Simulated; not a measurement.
System: CoN, space group Fm-3m, 4 atoms in the cell.

Space group Fm-3m (No. 225). a = 4.061 Å, b = 4.061 Å, c = 4.061 Å, α = 90.00°, β = 90.00°, γ = 90.00°
```csv
atom,site,symmetry,x,y,z
Co,4a,m-3m,0.0000,0.0000,0.0000
N,4b,m-3m,0.5000,0.0000,0.0000
```

Method: DFT with PBE, PAW plane waves, Ueff = 7 eV on Co d, spin-polarised, 7×7×7 k mesh, 420 eV cutoff.

What will the density of states look like?

It is a half-metal: only one spin has states at the Fermi level. The density of states at the Fermi level is about 1 per eV and cell (mean within 0.25 eV), or 0.26 per atom. By projected weight, the states within 0.3 eV of the Fermi level are N 2p (80 %) and Co 3d (15 %). At the Fermi level spin up gives about 1 and spin down about 0 states per eV, a polarisation (up − down)/(up + down) of about 1.0. The two spin channels differ: the cell has a net moment of 4.0 μB, with spin up in the majority.

The structure was built from a prototype or by substitution, so it need not be a known phase. The cell is at 37 GPa in this functional.

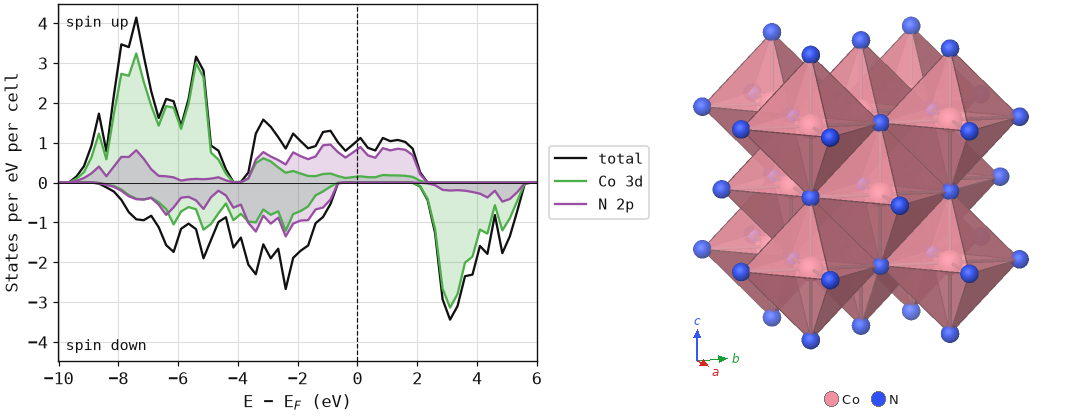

Density of states, beside the structure. Energies are counted from the Fermi level. The partial curves are projected on Löwdin-orthogonalised atomic shells. Spin-down states are drawn negative.

The run behind this (4 atoms in its input) took 99 s (wall time) on one thread (processor not recorded). The program was a development build.
